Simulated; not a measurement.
## What a change does: band-structure calculation on AlGaAs₂

System: AlGaAs₂ (R3m, 4 atoms in the cell).
Method of run 1: DFT, r2SCAN, plane waves, PAW, no spin polarisation.

The structure was built on a prototype by a generator; it need not be a known phase. The geometry comes from this level: r2SCAN. Text and figures count atoms from 1; the logs count them from 0 in places.

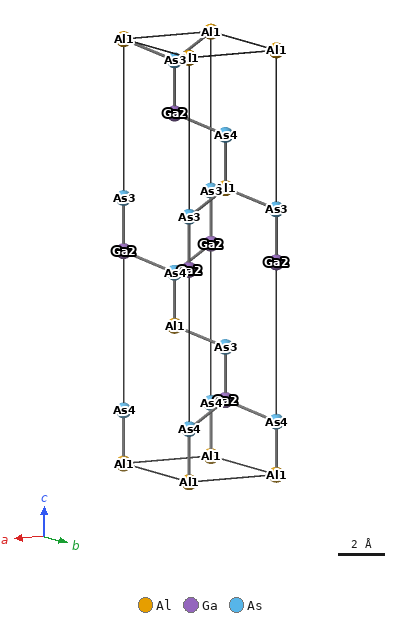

**Figure 1.** The structure as given in the input (ball-and-stick view of the cell 3 times as large as that of the calculation, set on its symmetry axes, seen at an oblique angle; atoms are numbered from 1 in the order of the input).

### Input file, run 1
```yaml
crystal:
  lattice:
    - [2.0066904824, 1.1585632902, 6.5457006043]
    - [-2.0066904824, 1.1585632902, 6.5457006043]
    - [0.0, -2.3171265804, 6.5457006043]
  atoms:
    - { symbol: Al, position: [1.0003262827, 0.0003262827, 0.0003262827] }
    - { symbol: Ga, position: [0.4998281801, 0.4998281801, 0.4998281801] }
    - { symbol: As, position: [0.3747295486, 0.3747295486, 0.3747295486] }
    - { symbol: As, position: [0.8751159884, 0.8751159884, 0.8751159884] }
kpoints:
  mp_grid: { grid: [8, 8, 8] }
  band_path:
    path:
      - [0.0, 0.0, 0.0]
      - [-0.5, -0.5, -0.5]
      - [-0.5, -0.1875517395, -0.8124482605]
      - [-0.1875517395, 0.1875517395, -0.5]
      - [0.0, 0.0, -0.5]
      - [0.0, 0.3437758697, -0.3437758697]
      - [-0.3437758697, 0.0, -0.6562241303]
      - [-0.5, 0.0, -0.5]
    npoints: 1
hamiltonian:
  xc: r2scan
scf:
  occupations: { method: fixed }
  n_extra_bands: 5
output:
  forces: true
  stress: true
  eigenvalues: true
```

Command:
```bash
dft run input.yaml --threads 2 --pin off --max-ram 2764MiB --backend cpu --events-out ev --progress --plain --runs-dir out
```

Hardware: 2 threads of Arm Neoverse V1, 24 GiB of memory available, shared host.

### Output, shortened to warnings, some set-up lines, iterations and results (run 1)
```
Basis set: ecut = 500 eV, 2345 PW (Γ), FFT grids on a1−a3, a2−a3, a3, exchange–correlation on 120×120×216 points (64 copies of the dense FFT grid, shifted against one another)
Symmetry: 6 space group operations
k-points: 65 of 512 (time reversal used)
Initial density: superposition of atomic densities (neutral atoms: chi_scale 0, normalization atom), corrected by the library's trained network
[...]
SCF iter   1: F=—  HF=-14061.959908 eV  |F-HF|=—  |Δ(HF+E_count)|=         —  Δρ=6.09e-3  dr2=2.50e-2  dr2_τ=1.31e-2  ethr=1.77e-3  ⟨swp⟩=5.0  Hψ=6640  notcnv=0  defer=194
SCF iter   2: F=—  HF=-14061.988414 eV  |F-HF|=—  |Δ(HF+E_count)|=   2.85e-2  Δρ=2.03e-3  dr2=4.65e-3  dr2_τ=5.77e-5  ethr=5.43e-5  ⟨swp⟩=3.0  Hψ=4077  notcnv=0  defer=195
SCF iter   3: F=—  HF=-14061.987705 eV  |F-HF|=—  |Δ(HF+E_count)|=   7.08e-4  Δρ=1.52e-3  dr2=1.77e-3  dr2_τ=1.28e-5  ethr=1.01e-5  ⟨swp⟩=2.0  Hψ=2731  notcnv=0  defer=195
SCF iter   4: F=—  HF=-14061.987598 eV  |F-HF|=—  |Δ(HF+E_count)|=   1.08e-4  Δρ=2.49e-4  dr2=5.22e-5  dr2_τ=1.77e-6  ethr=3.85e-6  ⟨swp⟩=3.0  Hψ=3199  notcnv=0  defer=195
SCF iter   5: F=—  HF=-14061.987586 eV  |F-HF|=—  |Δ(HF+E_count)|=   1.18e-5  Δρ=1.23e-4  dr2=1.28e-5  dr2_τ=2.32e-7  ethr=1.14e-7  ⟨swp⟩=2.0  Hψ=3265  notcnv=0  defer=170
SCF iter   6: F=—  HF=-14061.987590 eV  |F-HF|=—  |Δ(HF+E_count)|=   4.57e-6  Δρ=3.60e-5  dr2=2.04e-6  dr2_τ=2.21e-8  ethr=2.79e-8  ⟨swp⟩=2.6  Hψ=2463  notcnv=0  defer=166
SCF iter   7: F=—  HF=-14061.987591 eV  |F-HF|=—  |Δ(HF+E_count)|=   5.53e-7  Δρ=1.02e-5  dr2=1.53e-7  dr2_τ=8.37e-10  ethr=4.43e-9  ⟨swp⟩=2.0  Hψ=2150  notcnv=0  defer=170
SCF iter   8: F=-14061.987591 eV  HF=-14061.987591 eV  |F-HF|=2.22e-9  |Δ(HF+E_count)|=   5.54e-8  Δρ=2.42e-6  dr2=7.31e-9  dr2_τ=1.21e-10  ethr=2.17e-10  ⟨swp⟩=9.7  Hψ=9144  …
SCF 1 converged in 8 iterations: F = -14061.987591 eV  dr2 = 7.31e-9
NSCF: frozen V_eff on 8 k-points
SCF converged after 8 iterations
Free energy (F): -14061.987591 eV
Harris-Foulkes:  -14061.987591 eV  (|F-HF|=2.22e-9)
Internal energy: -14061.987591 eV  (E = F + TS)
E sigma→0 (E₀):  -14061.987591 eV
Fermi energy:    6.948214 eV
--- Per-component energies (eV) ---
  E_band       = -619.202920
  E_kinetic    = 345.217578
  E_local      = -6403.764763  (includes V_loc(G=0)·N_el)
  E_nonlocal   = -902.922744
  E_hartree    = 3289.359336
  E_xc         = -247.698006
  E_vxc        = -259.395416  (∫ρ·V_xc dr)
  E_paw        = -6173.477151  (= ΣΔE_a)
  E_vpaw       = 9.898543  (= ΣTr[D̂ρ^β])
  E_aug_tail   = -0.000050  (compensation charges beyond the density's cutoff)
  E_vtau       = 13.046057  (kinetic-family band-sum trace: ∫τ·v_τ [+ j·A + Jᵃ·Aᵃ] dr)
  E_ewald      = -3965.073796
  E_core_change = -3.627993  (= ΣΔE_core)
  E_smearing   = -0.000000  (= −TS)
  E_closure    = -0.000000  (closes the sum)
  Σ components = -14061.987591   (vs F -14061.987591, Δ=0.00e0)
--- Forces (eV/Å), atoms counted from 1 ---
  atom   1  Al     0.00000000    -0.00000000    -0.00059340
  atom   2  Ga     0.00000000    -0.00000000    -0.00065616
  atom   3  As    -0.00000000    -0.00000000     0.00273567
  atom   4  As     0.00000000    -0.00000000    -0.00149786
  max |Σ_I F_I| component: 1.17e-5 eV/Å
--- Stress (GPa, compression-positive) ---
       -0.037476      -0.000000       0.000000
       -0.000000      -0.037476      -0.000000
        0.000000       0.000000       0.058179
  P = ⅓ Tr σ = -0.0056 GPa (-0.056 kbar)
```

Run 2 used a changed input.

### The two runs side by side

```tsv
quantity	run 1	run 2
outcome	converged	converged
free energy per atom (eV)	−3515.4969	−3508.6101
gap on the mesh (eV)	1.34	0.88
pressure (GPa)	−0.01	2.32
largest force (eV/Å)	0.003	0.050
SCF iterations	8	7
irreducible k-points	65	65
plane waves at Γ	2345	1779
wall time (shared host)	24 s	9.7 s
```

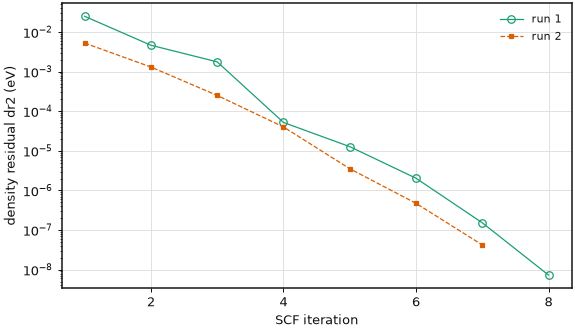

**Figure 2.** Convergence of the two runs: density residual dr2 against the SCF iteration. Run 1 takes 8 iterations in all, and run 2 takes 7.

Which change of the input explains these differences?

The change (lines with − go, lines with + come):
```diff
-  xc: r2scan
+  xc: pbe
```

The total energies belong to different methods, so their difference says nothing on which is more stable or more accurate. The gap on the mesh goes from 1.34 to 0.88 eV. The pressure goes from −0.01 to 2.32 GPa. The largest force goes from 0.003 to 0.050 eV/Å. The functional changes from r2SCAN to PBE. The SCF takes 7 iterations against 8. The default cutoff goes from 500 to 420 eV with the change. The plane waves at Γ go from 2345 to 1779. On the same kind of shared host run 2 took about 0.41 times as long.

### Output, shortened to warnings, some set-up lines, iterations and results (run 2)
```
Basis set: ecut = 420 eV, 1779 PW (Γ), FFT grids on a1−a3, a2−a3, a3, exchange–correlation on 54×54×96 points (8 copies of the dense FFT grid, shifted against one another)
Symmetry: 6 space group operations
k-points: 65 of 512 (time reversal used)
Initial density: superposition of atomic densities (neutral atoms: chi_scale 0, normalization atom), corrected by the library's trained network
[...]
SCF iter   1: F=—  HF=-14034.442784 eV  |F-HF|=—  |Δ(HF+E_count)|=         —  Δρ=1.70e-3  dr2=5.27e-3  ethr=1.77e-3  ⟨swp⟩=5.0  Hψ=6636  notcnv=0  defer=190
SCF iter   2: F=—  HF=-14034.440623 eV  |F-HF|=—  |Δ(HF+E_count)|=   2.16e-3  Δρ=9.15e-4  dr2=1.31e-3  ethr=1.15e-5  ⟨swp⟩=2.0  Hψ=3314  notcnv=0  defer=195
SCF iter   3: F=—  HF=-14034.440549 eV  |F-HF|=—  |Δ(HF+E_count)|=   7.42e-5  Δρ=5.34e-4  dr2=2.51e-4  ethr=2.84e-6  ⟨swp⟩=2.0  Hψ=2730  notcnv=0  defer=195
SCF iter   4: F=—  HF=-14034.440416 eV  |F-HF|=—  |Δ(HF+E_count)|=   1.33e-4  Δρ=1.84e-4  dr2=4.02e-5  ethr=5.46e-7  ⟨swp⟩=2.0  Hψ=2704  notcnv=0  defer=184
SCF iter   5: F=—  HF=-14034.440432 eV  |F-HF|=—  |Δ(HF+E_count)|=   1.59e-5  Δρ=6.48e-5  dr2=3.55e-6  ethr=8.73e-8  ⟨swp⟩=2.0  Hψ=3252  notcnv=0  defer=75
SCF iter   6: F=—  HF=-14034.440433 eV  |F-HF|=—  |Δ(HF+E_count)|=   6.47e-7  Δρ=2.03e-5  dr2=4.74e-7  ethr=7.71e-9  ⟨swp⟩=2.0  Hψ=3250  notcnv=0  defer=75
SCF iter   7: F=-14034.440433 eV  HF=-14034.440433 eV  |F-HF|=1.15e-7  |Δ(HF+E_count)|=   2.78e-7  Δρ=8.08e-6  dr2=4.22e-8  ethr=2.17e-10  ⟨swp⟩=10.2  Hψ=10031  notcnv=0
SCF 1 converged in 7 iterations: F = -14034.440433 eV  dr2 = 4.22e-8
NSCF: frozen V_eff on 8 k-points
SCF converged after 7 iterations
Free energy (F): -14034.440433 eV
Harris-Foulkes:  -14034.440433 eV  (|F-HF|=1.15e-7)
Internal energy: -14034.440433 eV  (E = F + TS)
E sigma→0 (E₀):  -14034.440433 eV
Fermi energy:    7.175497 eV
--- Per-component energies (eV) ---
  E_band       = -589.570620
  E_kinetic    = 345.795493
  E_local      = -6397.563056  (includes V_loc(G=0)·N_el)
  E_nonlocal   = -905.580671
  E_hartree    = 3282.851721
  E_xc         = -267.326514
  E_vxc        = -245.613365  (∫ρ·V_xc dr)
  E_paw        = -6127.543487  (= ΣΔE_a)
  E_vpaw       = 47.681993  (= ΣTr[D̂ρ^β])
  E_aug_tail   = -0.000122  (compensation charges beyond the density's cutoff)
  E_ewald      = -3965.073796
  E_smearing   = -0.000000  (= −TS)
  E_closure    = 0.000000  (closes the sum)
  Σ components = -14034.440433   (vs F -14034.440433, Δ=0.00e0)
--- Forces (eV/Å), atoms counted from 1 ---
  atom   1  Al     0.00000000    -0.00000000    -0.01764036
  atom   2  Ga     0.00000000     0.00000000     0.01531648
  atom   3  As    -0.00000000    -0.00000000    -0.04815655
  atom   4  As     0.00000000     0.00000000     0.05049251
  max |Σ_I F_I| component: 1.21e-5 eV/Å
--- Stress (GPa, compression-positive) ---
        2.289862       0.000000       0.000000
        0.000000       2.289862       0.000000
        0.000000      -0.000000       2.368899
  P = ⅓ Tr σ = 2.3162 GPa (23.162 kbar)
```
